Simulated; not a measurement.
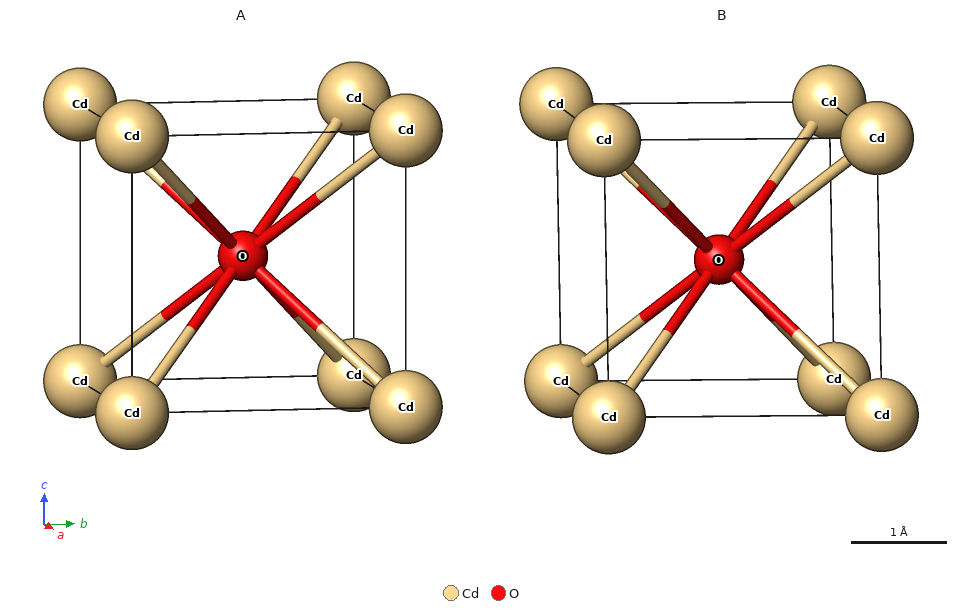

Two geometries of a crystal of CdO (a generated structure, set up in Pm-3m): one is the relaxed structure, the other was perturbed away from it. Style: ball-and-stick. Shown: the cell of the calculation, slightly off an axis.

All numbers below come from an electronic-structure code, DFT, PBE, PAW with the program's default frozen-core files, scalar-relativistic. Set-up: plane-wave cutoff 420 eV; k-point mesh 13 × 13 × 13; occupations fermi dirac; smearing width 0.03 eV; no spin polarisation.

> Which one is perturbed?

Structure B is the perturbed one. The cell is strained by −3.0 % along [1 1 1] and +1.5 % across it (volume −0.1 %), the atoms keeping their fractional coordinates. No relaxation follows. Energy change: −2.8 meV per atom. The pressure goes from 0.0 to 0.3 GPa. The principal stresses (compression positive) are −1.2 GPa along [1 1 1] and 1.0 GPa across it. All forces vanish by symmetry. Among the bonded contacts that change: Cd–O 2.540 → 2.463 to 2.565 Å. The space group (tolerance 0.01 Å) goes from Pm-3m (No. 221) to R-3m (No. 166).

Of two timed runs behind this (inputs of 2 atoms), the shorter took 5.6 s of wall time and the longer 14 s, on one thread of Arm Neoverse V1. Launch command: `dft run input.yaml --threads 1 --pin off --max-ram 2048MiB --backend cpu --events-out ev --progress --plain --runs-dir out`. The hosts were shared, and the program was a development build.
